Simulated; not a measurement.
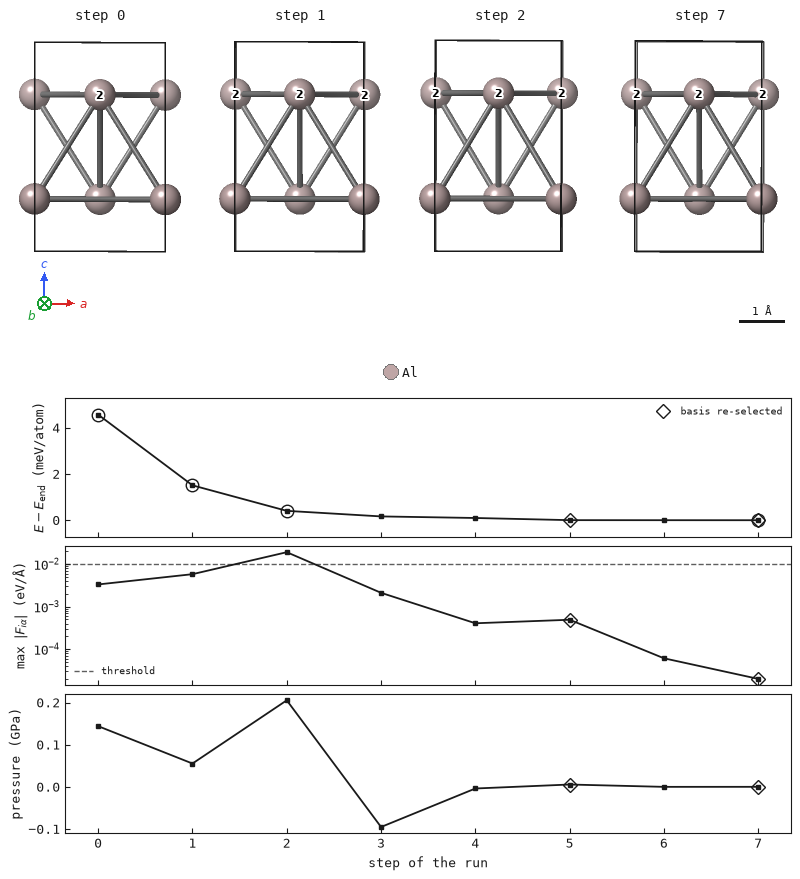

Frames of a relaxation of crystalline Al (a generated structure, set up in P-1), marked on the history of the run. The picture is a ball-and-stick view of the conventional cell (2 times the calculation's cell), seen along the b axis. Lengths and directions refer to the drawn axes.

These are results of DFT PBE, scalar-relativistic, plane waves, PAW, not measurements.

Input file:
```yaml
crystal:
  lattice:
    - [2.7996864933, 0.0, 0.0]
    - [1.2995668291, 2.5308371018, 0.0]
    - [0.017169825, 0.039256133, 4.6989323462]
  atoms:
    - { symbol: Al, position: [0.1679317103, 0.1675349644, 0.2499064232] }
    - { symbol: Al, position: [0.8320682897, 0.8324650356, 0.7500935768] }
basis:
  ecutwfc: 420
kpoints:
  mp_grid: { grid: [22, 22, 12] }
hamiltonian:
  xc: pbe
scf:
  occupations: { method: gaussian, width: 0.1 }
output:
  forces: true
  stress: true
  eigenvalues: true
relax:
  adjacent_minimum: "off"
  f_tol: 0.01
  max_steps: 80
  cell: { stress_tol: 0.05 }
```

Command:
```bash
dft run input.yaml --threads 1 --pin off --max-ram 3072MiB --backend cpu --events-out ev --progress --plain --runs-dir out
```

Question: Describe the path.

Answer: The largest moves relative to the cell, 0.005 Å, are those of Al1 and Al2. Al2 goes roughly along +b. The drawn cell changes at constant volume: a 2.942 → 2.851 Å (−3.1 %), b 4.818 → 4.938 Å (+2.5 %), c 4.699 → 4.729 Å (+0.6 %), α 89.6° → 90.0°, β 90.3° → 90.0°, γ 91.0° → 90.0°. Near-neighbour distances that change, for instance: Al1–Al1 2.942 → 2.851 Å, Al1–Al1 (another image) 2.800 → 2.851 Å, Al1–Al2 2.842 → 2.881 Å, Al1–Al2 (another image) 2.903 → 2.881 Å. The space group (tolerance 0.01 Å) goes from P-1 (No. 2) to P6_3/mmc (No. 194). After 5 accepted moves (7 points after the start) the energy has fallen by 4.6 meV per atom. Largest force component: 0.0033 eV/Å at the start, under 0.0001 eV/Å at the end. The pressure goes from 0.14 to 0.00 GPa. The SCF was repeated twice at an unchanged geometry on a basis and grid sized afresh for the cell, which shifted the energy by 0.1 meV per atom at most. Energy changes below include the shifts from bases selected anew. From step 0 to 1: energy −3.1 meV per atom. From step 1 to 2: volume −0.2 %, energy −1.1 meV per atom. From step 2 to 7: volume +0.3 %, energy −0.4 meV per atom.

```
step  E − E(0), meV/atom  largest force component, eV/Å  pressure, GPa  volume, Å³/atom                      note
   0                0.00                         0.0033           0.14           16.647                          
   1               -3.06                         0.0058           0.06           16.643                          
   2               -4.17                         0.0190           0.21           16.602                          
   3               -4.41                         0.0021          -0.10           16.661                          
   4               -4.47                         0.0004           0.00           16.643                          
   5               -4.57                         0.0005           0.01           16.643  same geometry, new basis
   6               -4.57                         0.0001           0.00           16.644                          
   7               -4.57                         0.0000           0.00           16.644  same geometry, new basis
```

Run time: the PBE cell relaxation behind this (2 atoms in its input) needed 2.8 min of wall time on one thread of Intel Xeon 6975P-C (Granite Rapids), with a peak memory of 1.2 GiB. The host was shared, so the time is rough. The program was a development build.
